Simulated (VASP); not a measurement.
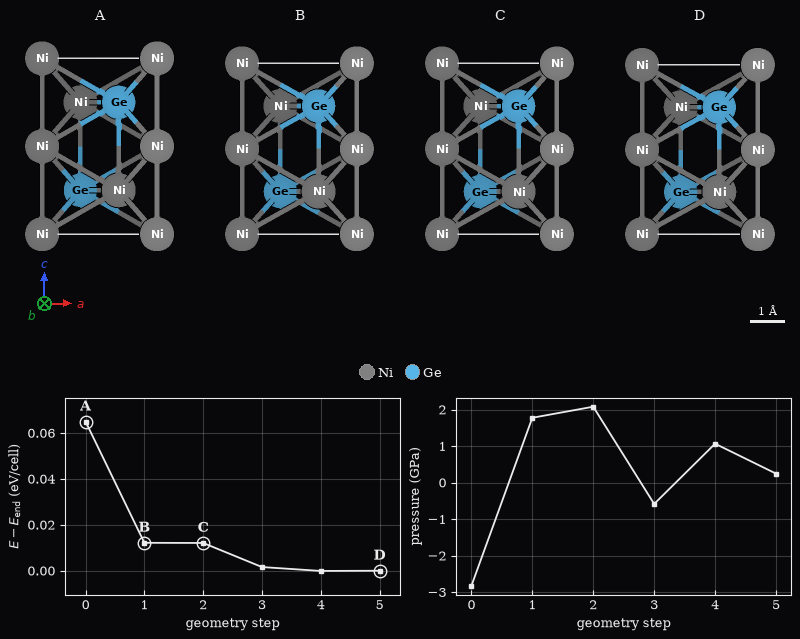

Frames of a relaxation of solid Ni₂Ge (a generated structure, set up in P6_3/mmc), marked on the history of the run. A ball-and-stick model of the cell of the calculation, seen along the b axis.

The run lets cell and atoms move.

The calculation used Kohn-Sham DFT of a periodic cell, PBE, VASP PAW PBE potentials, recommended (VASP).

The input:
```
PREC = Normal
ENCUT = 520
EDIFF = 1E-4
ISMEAR = 0
SIGMA = 0.15
LREAL = False
LASPH = True
NELM = 60
ALGO = Fast
ISIF = 3
LWAVE = False
LCHARG = False
ISPIN = 2
MAGMOM = 1 1 1 1 0 0
LORBIT = 11
LMAXMIX = 4
GGA = PE
IBRION = 2
NSW = 24
EDIFFG = -0.08
```

Command:
```bash
cat potpaw_PBE.64/Ni/POTCAR potpaw_PBE.64/Ge_d/POTCAR > POTCAR
mpirun -np 1 vasp_std > vasp.out
```

> Describe the path.

The atoms keep their places relative to the cell (all moves are under 0.005 Å). Cell: a = b 4.000 → 4.029 Å (+0.7 %), c 5.300 → 5.102 Å (−3.7 %). Volume −2.4 %. Among the contacts that change: Ge–Ni 2.650 → 2.551 Å, Ni–Ni 2.650 → 2.551 Å, Ge–Ni 2.309 → 2.326 Å, Ge–Ni 2.663 → 2.653 Å. The space group stays P6_3/mmc (No. 194). The energy falls by 65.0 meV per cell of the calculation in 5 geometry steps. All forces vanish by symmetry, so only the cell relaxes. The pressure goes from −2.83 to 0.25 GPa. It ran on 1 thread of Intel(R) Xeon(R) Platinum 8259CL CPU @ 2.50GHz (Skylake/Cascade Lake), on a shared host. From step 0 to 1: volume −3.1 %, energy −52.8 meV per cell of the calculation. From step 1 to 2: energy −0.1 meV per cell of the calculation. From step 2 to 5: volume +0.9 %, energy −12.1 meV per cell of the calculation.

```csv
step,"E − E(0), meV/atom","pressure, GPa","volume, Å³/atom"
0,0.00,-2.83,12.240
1,-8.80,1.78,11.858
2,-8.81,2.08,11.848
3,-10.56,-0.58,11.978
4,-10.84,1.07,11.941
5,-10.83,0.25,11.951
```

Limits of the set-up: only the magnetic order of this start and cell was tried (total moment 0.0 μB per cell).

Timing: the PBE cell relaxation behind this (6 atoms in its input) needed 3.3 min of wall time on one MPI rank of Intel Xeon Platinum 8259CL (Skylake/Cascade Lake). The machine was shared, so the time is rough.
